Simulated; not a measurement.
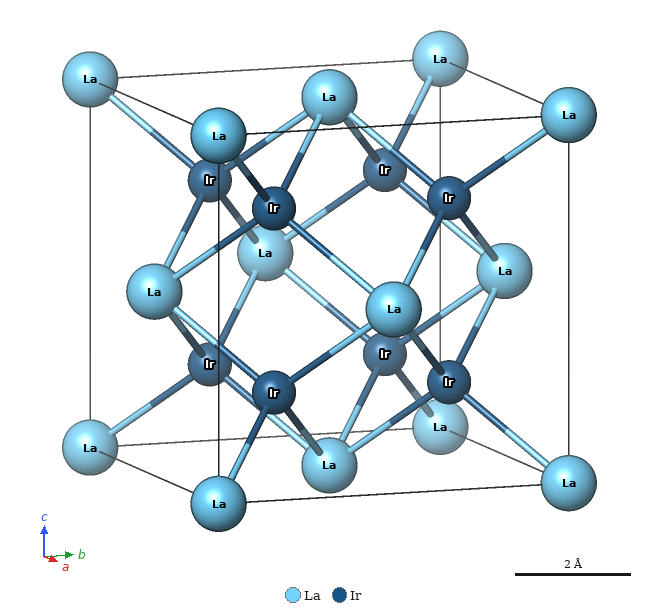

The image is a ball-and-stick drawing of a crystal, viewed slightly off an axis. Atoms at the boundary of the conventional unit cell (the box) are drawn once for each face, edge or corner they touch. Cell: a = 6.50 Å, b = 6.50 Å, c = 6.50 Å, α = 90.00°, β = 90.00°, γ = 90.00°.

The structure comes from a structure type filled with these elements by a generator (whether the compound takes this form wasn't checked). Earlier steps of the study may have refined or changed the cell and positions. The program was used for an electronic-structure calculation on it.

State composition, symmetry and coordination.

Answer. It has the composition LaIr₂. The atoms follow space group Fm-3m (No. 225); the Bravais lattice is face-centred cubic. Prototype: fluorite (CaF₂ type). The cell has 12 atoms, namely 4 La, 8 Ir. About every La there are eight Ir in a cubic arrangement at about 2.8 Å. Ir is surrounded by four La in a tetrahedral arrangement at about 2.8 Å. The bonds build a three-dimensional framework.

The numbers come from an electronic-structure code, DFT PBE, scalar-relativistic, plane waves, PAW, using an energy cutoff of 420 eV, k-points about 0.14 Å⁻¹ apart, Gaussian smearing of 0.1 eV, no spin polarisation.

What is the band gap, if any?

Answer. No gap: in this calculation bands cross the Fermi level.

What are the atomic charges by Bader's partition?

Answer. La +1.22 e; Ir -0.61 e.

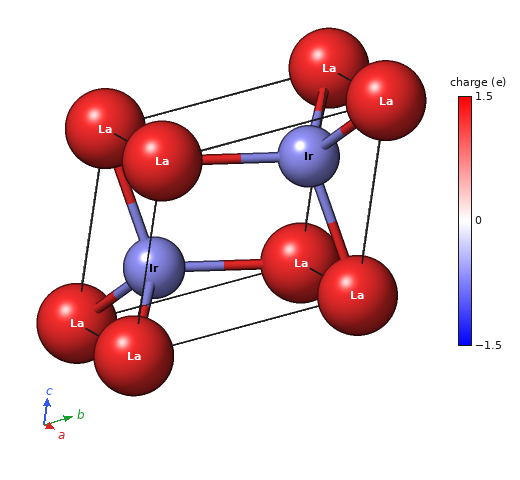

The atoms coloured by those charges. The run's cell of 3 atoms is drawn, so axes and origin can differ from the first picture.

Are forces and stress small enough to call this relaxed?

Answer. Yes. All forces vanish to within 0.01 eV/Å. The pressure is 0.0 GPa, close to zero.

The PBE single point behind this (3 atoms in its input) took 57 s of wall time on one thread of Arm Neoverse N1, with a peak memory of 0.44 GiB. Launch command: `dft run input.yaml --threads 1 --pin off --max-ram 2048MiB --backend cpu --events-out ev --progress --plain --runs-dir out`. The host was shared, and the program was a development build.
